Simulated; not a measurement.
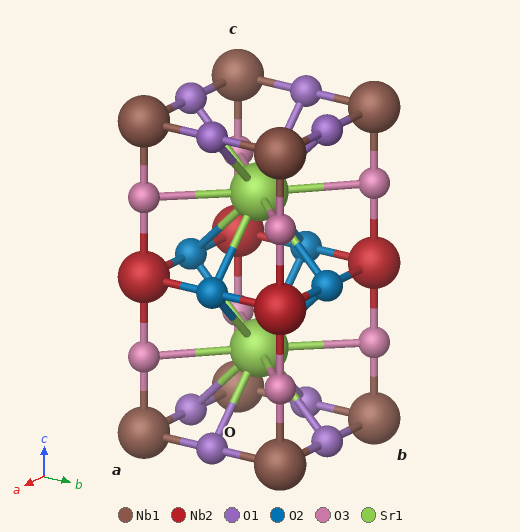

One unit cell; atoms that symmetry makes equivalent share a colour (atoms on faces, edges and corners are repeated). Crystal: SrNbO3, coordinates from a relaxation (final pressure about -1.5 GPa) with the program, DFT, PAW plane waves, r2scan+U; the starting structure was generated, so it need not be a known form of this composition. Geometry calculated from the standardised cell; symmetry tolerance 0.002 Å.

a = 4.076 Å, b = 4.076 Å, c = 8.153 Å, α = 90.00°, β = 90.00°, γ = 90.00°; space group No. 123, P4/mmm.

One atom of each site: Nb1 (0, 0, 0); Nb2 (0, 0, 1/2); O1 (1/2, 0, 0); O2 (1/2, 0, 1/2); O3 (0, 0, 0.244); Sr1 (1/2, 1/2, 0.249).

Question: Give the multiplicity, Wyckoff letter and site symmetry of each site.

Answer:
```json
{"site": "Nb1", "Wyckoff": "1a", "symmetry": "4/mmm"}
{"site": "Nb2", "Wyckoff": "1b", "symmetry": "4/mmm"}
{"site": "O1", "Wyckoff": "2f", "symmetry": "mmm."}
{"site": "O2", "Wyckoff": "2e", "symmetry": "mmm."}
{"site": "O3", "Wyckoff": "2g", "symmetry": "4mm"}
{"site": "Sr1", "Wyckoff": "2h", "symmetry": "4mm"}
```

Question: How many free positional parameters does the structure have?

Answer: 2: Nb1 0, Nb2 0, O1 0, O2 0, O3 1, Sr1 1.

Timing: the run behind this (10 atoms in its input) took 20 min on 2 threads (processor not recorded). Launch command: `dft run input.yaml --threads 2 --pin off --max-ram 4096MiB --backend cpu --events-out ev --progress --plain --runs-dir out`. The program was a development build.
